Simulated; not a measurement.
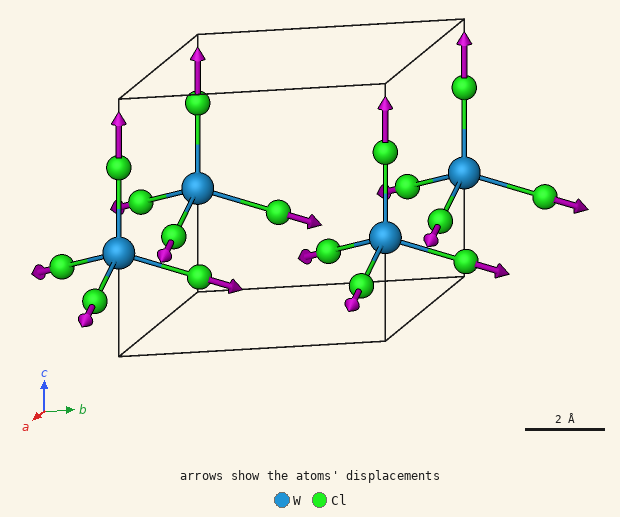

One vibrational mode of a crystal of WCl₄ (a generated structure) at the zone centre. The purple arrows are the displacements of the atoms (eigenvector over the root of the mass), of arbitrary overall length and sign. A ball-and-stick model of the cell of the calculation, seen slightly off an axis.

Computed with DFT PBE, scalar-relativistic, plane waves, PAW.

Input file:
```yaml
crystal:
  lattice:
    - [6.9711309067, 0.0, 0.0]
    - [-3.4855654534, 6.0371764583, 0.0]
    - [0.0, 0.0, 6.7653002964]
  atoms:
    - { symbol: W, position: [0.0, 0.0, 0.4023446862] }
    - { symbol: Cl, position: [0.3028082338, 0.0, 0.2911512331] }
    - { symbol: Cl, position: [0.0, 0.3028082338, 0.2911512331] }
    - { symbol: Cl, position: [0.6971917662, 0.6971917662, 0.2911512331] }
    - { symbol: Cl, position: [0.0, 0.0, 0.7337450643] }
basis:
  ecutwfc: 420
kpoints:
  mp_grid: { grid: [6, 6, 6] }
hamiltonian:
  xc: pbe
scf:
  occupations: { method: fermi_dirac, width: 0.15 }
output:
  eigenvalues: true
phonons:
  method: dfpt
  eigenvectors: true
```

Command:
```bash
dft run input.yaml --threads 1 --pin off --max-ram 2560MiB --backend cpu --events-out ev --progress --plain --runs-dir out
```

The frequencies depend somewhat on the k-mesh and the smearing.

Give the symmetry, activity and frequency of this mode.

Answer. This is the A₁ mode at 11.8 THz, optical level 6 of 8, counted from below, infrared- and Raman-active by symmetry. The W atoms hardly move; of the bonds it mainly stretches Cl–W, all in phase. In this calculation the crystal has no gap, so free carriers would screen its infrared response.

Cost: the PBE phonon run behind this needed 3.7 min of wall time on one thread of Intel Xeon 6975P-C (Granite Rapids), with a peak memory of 1.7 GiB. The host was shared, so the time is rough. The program was a development build.
